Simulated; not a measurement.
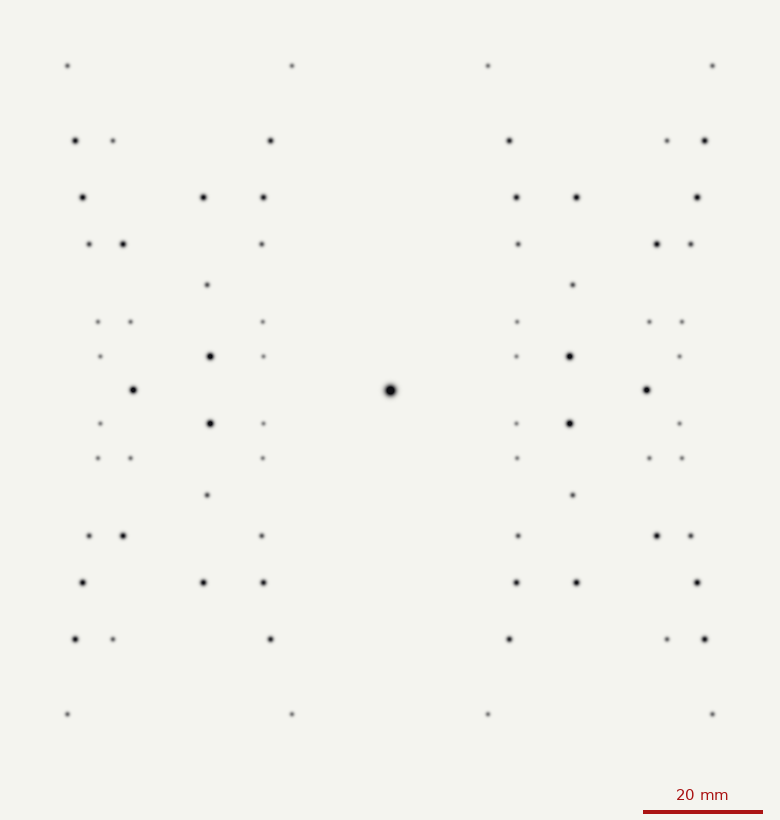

Simulated X-ray rotation photograph: Cu Kα radiation (λ = 1.5418 Å), cylindrical film of radius 57.3 mm unrolled, rotation axis vertical and normal to the beam, kinematic intensities without Lorentz or polarisation factors, the film spanning ±63° about the beam; spots down to d = 1.43 Å.

**What lattice repeat along the rotation axis do the layer lines give?**

The first layer line lies 5.7 mm from the equator, so tan ν = 0.099, sin ν = 0.099 and the period is λ/sin ν = 15.62 Å. Further lines follow at 11.5, 17.8, 24.6, 32.5, 42.1, 54.8 mm.

The crystal is YTe, space group Cmcm (No. 63), a = 4.17 Å, b = 15.62 Å, c = 4.17 Å. Structure: the end point of a relaxation with DFT PBE, scalar-relativistic, plane waves, PAW; the starting structure was generated, so it need not be a known form of this composition.

**About which axis was it rotated?**

About [010], whose length in the conventional cell is 15.618 Å. The period alone comes close to that of [011] as well.

The PBE cell relaxation behind this (4 atoms in its input) needed 11 min of wall time on one thread of Intel Xeon at 2.5 GHz (Skylake/Cascade Lake), with a peak memory of 1.2 GiB. The host was shared, and the program was a development build.
